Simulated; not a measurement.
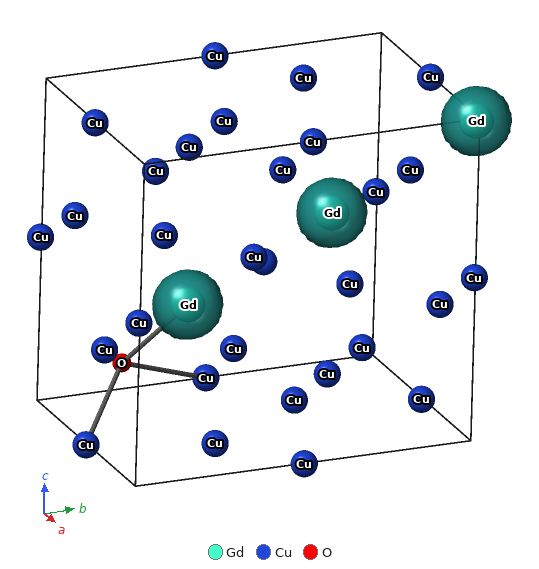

Figure 1: Gd₃Cu₁₅O (cell with a defect). Isosurface of the spin density at +1.5 e/Å³ (teal), seen slightly off an axis. Sticks mark near contacts.

Built by placing these elements on a known structure type; spin-polarised.

Computed with an electronic-structure code, DFT PBEsol, scalar-relativistic, plane waves, PAW.

In a PAW calculation such maps are meaningful between the atoms, not at the nuclei.

Q: Which atoms carry the moments, and with what signs?

A: The spin density sits on Gd: +7.0 μB and +6.7 μB (×2) in one cell of 19 atoms: parallel moments (a ferromagnetic arrangement) in this solution. The cell of the calculation (19 atoms) carries 21.5 μB of net spin moment.

Cost: the PBEsol relaxation behind this (19 atoms in its input) took 4.2 min of wall time on 8 threads of Arm Neoverse V2, with a peak memory of 3 GiB. The host was shared, and the program was a development build.
